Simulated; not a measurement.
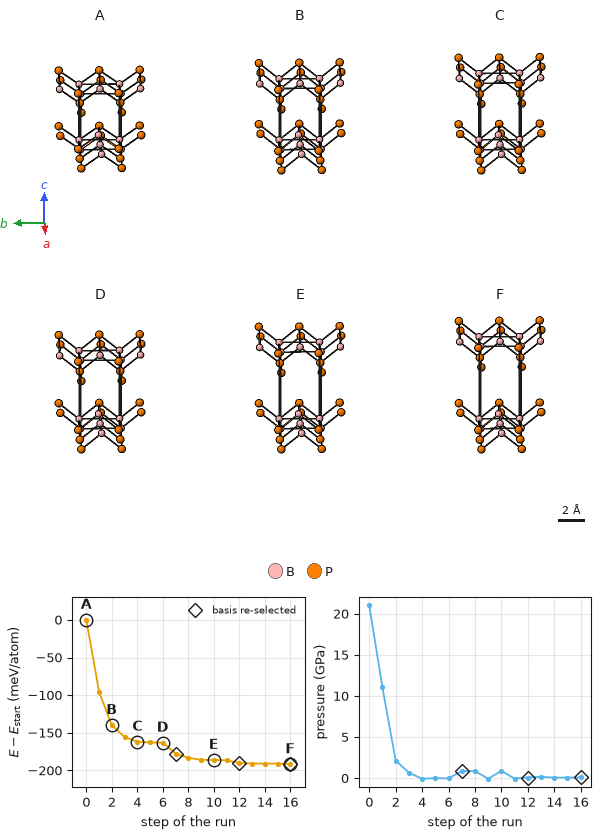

Frames of a relaxation of crystalline BP (a generated structure, set up in P4/nmm) (coarse preliminary run), marked on the history of the run. Style: ball-and-stick. Shown: the cell of the calculation, from a free direction.

Level of theory: DFT PBE, scalar-relativistic, plane waves, PAW.

The input:
```yaml
crystal:
  lattice:
    - [3.17957774, 0.0, 0.0]
    - [0.0, 3.17957774, 0.0]
    - [0.0, 0.0, 4.49660197]
  atoms:
    - { symbol: B, position: [0.0, 0.0, 0.0] }
    - { symbol: B, position: [0.5, 0.5, 0.0] }
    - { symbol: P, position: [0.5, 0.0, 0.75] }
    - { symbol: P, position: [0.0, 0.5, 0.25] }
basis:
  ecutwfc: 420
kpoints:
  mp_grid: { grid: [6, 6, 4] }
hamiltonian:
  xc: pbe
scf:
  occupations: { method: gaussian, width: 0.1 }
  lower_state_search: "off"
output:
  forces: true
  stress: true
  eigenvalues: true
relax:
  adjacent_minimum: "off"
  f_tol: 0.04
  max_steps: 70
  cell: { stress_tol: 0.4 }
```

Launched with:
```bash
dft run input.yaml --threads 1 --pin off --max-ram 2048MiB --backend cpu --events-out ev --progress --plain --runs-dir out
```

Q: What happens along the run?

A: After 13 accepted moves (16 points after the start) the energy has fallen by 192 meV per atom. The largest force component goes from 2.9 to 0.023 eV/Å. The pressure goes from 21.02 to 0.10 GPa. The SCF was repeated 3 times at an unchanged geometry on a basis and grid sized afresh for the cell, which shifted the energy by 14.3 meV per atom at most. The largest moves relative to the cell, 0.37 Å, are those of P3 and P4. P3 goes along +c. B stays in place. The volume changes by +46.8 %, with a = b 3.180 → 3.172 Å (−0.2 %), c 4.497 → 6.632 Å (+47.5 %). Near-neighbour distances that change, for instance: B1–P3 1.947 → 2.043 Å. Among the angles between lasting bonds that change: B1–P4–B1 109.5° → 101.8°, P3–B1–P3 109.5° → 101.8°, B1–P4–B2 70.5° → 66.6°. The space group stays P4/nmm (No. 129). Energy changes below include the shifts from bases selected anew. From step 0 to 2: P atoms move most (0.05 Å), volume +9.1 %, energy −140 meV per atom. From step 2 to 4: P atoms move most (0.12 Å), volume +9.9 %, energy −22.0 meV per atom. From step 4 to 6: P atoms move most (0.03 Å), volume +2.0 %, energy −1.3 meV per atom. From step 6 to 10: P atoms move most (0.16 Å), volume +11.7 %, energy −22.9 meV per atom. From step 10 to 16: P atoms move most (0.08 Å), volume +7.4 %, energy −5.8 meV per atom.

| step | E − E(0), meV/atom | largest force component, eV/Å | pressure, GPa | volume, Å³/atom | note |
| --- | --- | --- | --- | --- | --- |
| 0 | 0.00 | 2.9046 | 21.02 | 11.365 |  |
| 1 | -95.45 | 1.5815 | 11.05 | 11.964 |  |
| 2 | -139.87 | 0.4071 | 2.14 | 12.400 |  |
| 3 | -155.46 | 0.0254 | 0.67 | 13.142 |  |
| 4 | -161.87 | 0.0216 | -0.08 | 13.625 |  |
| 5 | -162.76 | 0.0001 | 0.00 | 14.028 |  |
| 6 | -163.15 | 0.0025 | -0.03 | 13.903 |  |
| 7 | -177.46 | 0.0049 | 0.87 | 13.903 | same geometry, new basis |
| 8 | -183.03 | 0.0604 | 0.86 | 14.422 |  |
| 9 | -185.95 | 0.0588 | -0.07 | 15.025 |  |
| 10 | -186.04 | 0.2355 | 0.88 | 15.533 |  |
| 11 | -186.49 | 0.0018 | -0.04 | 15.646 |  |
| 12 | -190.06 | 0.0052 | 0.07 | 15.646 | same geometry, new basis |
| 13 | -190.76 | 0.0236 | 0.17 | 16.051 |  |
| 14 | -190.91 | 0.0077 | 0.07 | 16.339 |  |
| 15 | -190.78 | 0.0243 | 0.08 | 16.680 |  |
| 16 | -191.87 | 0.0228 | 0.10 | 16.680 | same geometry, new basis |

Run time: the PBE cell relaxation behind this (4 atoms in its input) needed 38 s on one thread of Intel Xeon Platinum 8259CL (Skylake/Cascade Lake), with a peak memory of 0.46 GiB. The host was shared, so the time is rough. The program was a development build.
